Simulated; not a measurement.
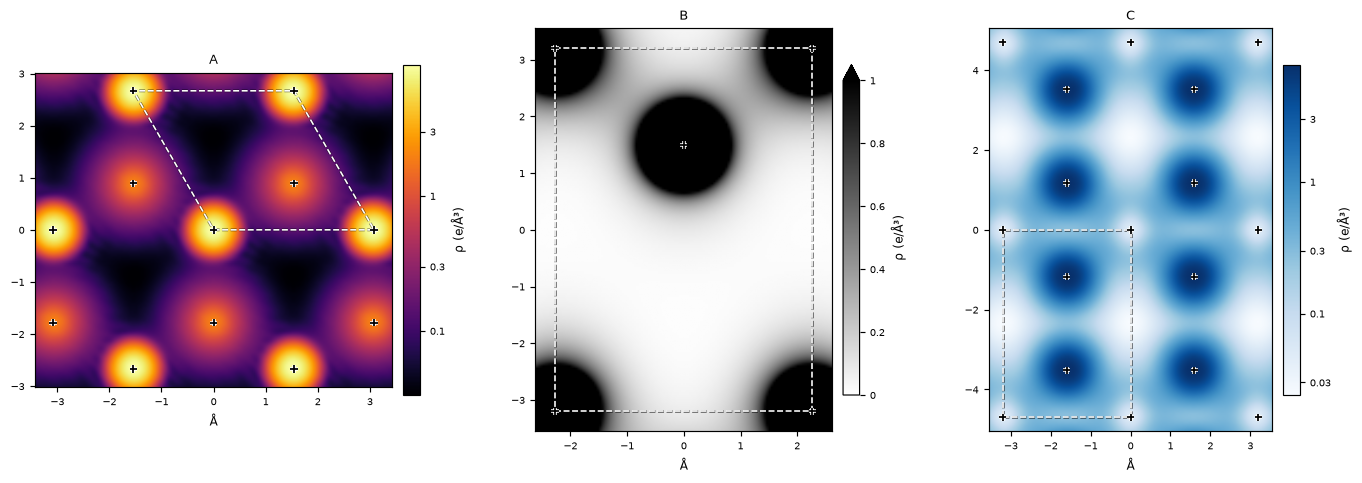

The valence charge density (pseudo) of 3 systems, each on a plane through atoms (crosses mark nuclei in the plane).

Method: DFT, PBE, plane waves, PAW.

System 1: In2SbAs, the (100) plane of the conventional cell. Space group P-4m2; started from the ordered alloy on zincblende lattice prototype, which need not be the ambient phase.

```yaml
crystal:
  lattice:
    - [4.53950, 0.00000, 0.00000]
    - [0.00000, 4.53950, 0.00000]
    - [0.00000, 0.00000, 6.40515]
  atoms:
    - { symbol: As, position: [0.00000, 0.00000, 0.00000] }
    - { symbol: In, position: [0.00000, 0.50000, 0.76653] }
    - { symbol: Sb, position: [0.50000, 0.50000, 0.50000] }
    - { symbol: In, position: [0.50000, 0.00000, 0.23347] }
```

System 2: SiO2, the (100) plane of the conventional cell. Space group I4/mmm; started from the fluorite prototype, which need not be the ambient phase; changed on purpose from its base cell (uniaxial x strain +3.7%).

```xyz
6
Lattice="0.0000 -2.2642 -2.2642 0.0000 -2.2642 2.2642 -4.6968 0.0000 0.0000" Properties=species:S:1:pos:R:3 pbc="T T T"
Si   -2.3484   -2.2642    0.0000
Si    0.0000    0.0000    0.0000
O    -3.5226   -1.1321   -1.1321
O    -1.1742   -1.1321    1.1321
O    -1.1742   -1.1321   -1.1321
O    -3.5226   -1.1321    1.1321
```

System 3: LiH, the (001) plane of the conventional cell. Space group P6₃/mmc; started from the wurtzite prototype, which need not be the ambient phase; changed on purpose from its base cell (biaxial xy strain -5.4%); computed pressure about 4 GPa in this cell.

```yaml
crystal:
  lattice:
    - [3.08132, 0.00000, 0.00000]
    - [-1.54066, 2.66850, 0.00000]
    - [0.00000, 0.00000, 4.06844]
  atoms:
    - { symbol: Li, position: [0.33333, 0.66667, 0.75000] }
    - { symbol: Li, position: [0.66667, 0.33333, 0.25000] }
    - { symbol: H, position: [0.33333, 0.66667, 0.25000] }
    - { symbol: H, position: [0.66667, 0.33333, 0.75000] }
```

### Match each panel to its system.

Panel A is system 3, LiH: the plane holds Li and H. Li–H (1.78 Å): ρ at the midpoint is about 0.18 e/Å³. Panel B is system 1, In2SbAs: the plane holds Sb and In. In–Sb (2.84 Å): ρ at the midpoint is about 0.35 e/Å³. Panel C is system 2, SiO2: the plane holds Si and O. Si–O (1.99 Å): ρ is about 0.62 e/Å³ halfway.

Wall-clock times: PBE single point (2 runs, 3 to 4 atoms), 1.4 s each on 4 threads; PBE relaxation (4 atoms), 34 s on 2 threads. The processor wasn't recorded. Launch command of the longest: `dft run input.yaml --threads 2 --pin off --max-ram 2211MiB --backend cpu --events-out ev --progress --plain --runs-dir out`. Each time covers all that its run computed. The program was a development build.
